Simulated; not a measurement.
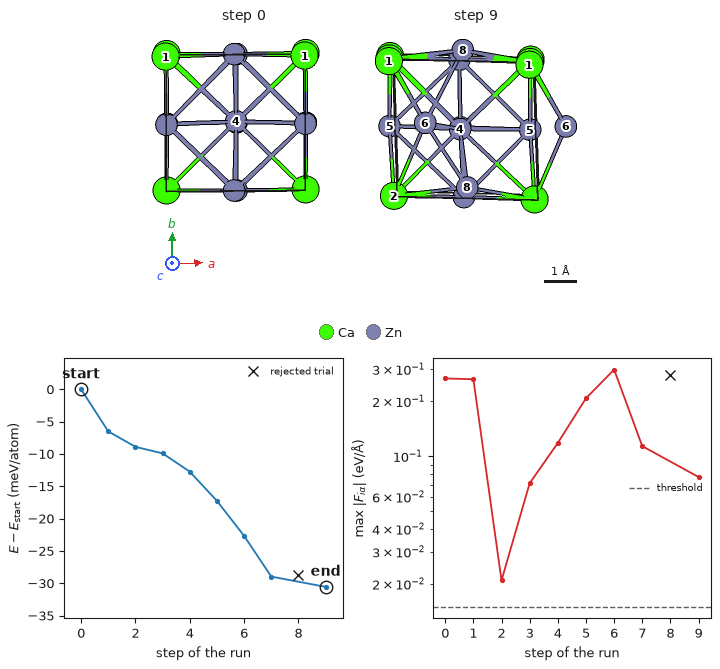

First and last geometry of a relaxation of crystalline CaZn3 (built on the Cu3Au (L1_2)_221 type) (coarse preliminary run), with the history of the run. A ball-and-stick model of the cell of the calculation, seen along the c axis.

Computed with DFT PBE, scalar-relativistic, plane waves, PAW. (plane-wave cutoff 420 eV; k-point mesh 6 × 6 × 4; occupations gaussian; smearing width 0.1 eV; no spin polarisation; cell and atoms relaxed; force threshold 0.015 eV/Å; at most 120 steps)

Read the history and describe the run.

Answer. The run was cut off at its time limit before it had confirmed the relaxation, so the last structure need not be the relaxed one. A Zn atom moves most relative to the cell: 0.96 Å roughly along [3 1 0]. Largest moves by element: Zn 0.96 Å, Ca 0.17 Å. The volume changes by +4.1 %, with a 4.370 → 4.422 Å (+1.2 %), b 4.290 → 4.322 Å (+0.8 %), c 8.532 → 8.719 Å (+2.2 %), α 88.1° → 90.2°, β 89.5° → 90.0°, γ 89.6° → 93.3°. Among the contacts that change: Zn–Zn 3.051 → 4.324 Å, Zn–Zn 3.113 → 4.310 Å, Zn–Zn 3.132 → 4.034 Å, Zn–Zn 3.020 → 3.737 Å. Among the angles between lasting bonds that change: Ca–Zn–Ca 179.2° → 140.5°, Ca–Zn–Ca 178.5° → 140.3°, Ca–Zn–Zn 119.6° → 138.5°. The space group stays P1 (No. 1). Over 8 accepted moves (9 points after the start) the energy falls by 30.5 meV per atom. Largest force component: 0.27 eV/Å at the start, 0.077 eV/Å at the end. The pressure goes from 0.89 to 0.04 GPa. The line search rejected the trial step at point 8 of the run, counted from 0.

| step | E − E(0), meV/atom | largest force component, eV/Å | pressure, GPa | volume, Å³/atom | note |
| --- | --- | --- | --- | --- | --- |
| 0 | 0.00 | 0.2671 | 0.89 | 19.984 |  |
| 1 | -6.51 | 0.2645 | 0.09 | 20.320 |  |
| 2 | -8.89 | 0.0209 | -0.03 | 20.385 |  |
| 3 | -9.90 | 0.0712 | 0.05 | 20.394 |  |
| 4 | -12.73 | 0.1184 | 0.05 | 20.465 |  |
| 5 | -17.25 | 0.2080 | 0.38 | 20.492 |  |
| 6 | -22.67 | 0.2987 | 0.40 | 20.626 |  |
| 7 | -28.96 | 0.1137 | 0.17 | 20.735 |  |
| 8 | -28.75 | 0.2783 | 0.20 | 20.827 | rejected |
| 9 | -30.54 | 0.0770 | 0.04 | 20.796 |  |

Cost: the PBE cell relaxation behind this (8 atoms in its input) was stopped at its time limit after 28 min of wall time on one thread of Arm Neoverse N1, with a peak memory of 0.77 GiB. Command: `dft run input.yaml --threads 1 --pin off --max-ram 2560MiB --backend cpu --events-out ev --progress --plain --runs-dir out`. The host was shared, and the program was a development build.
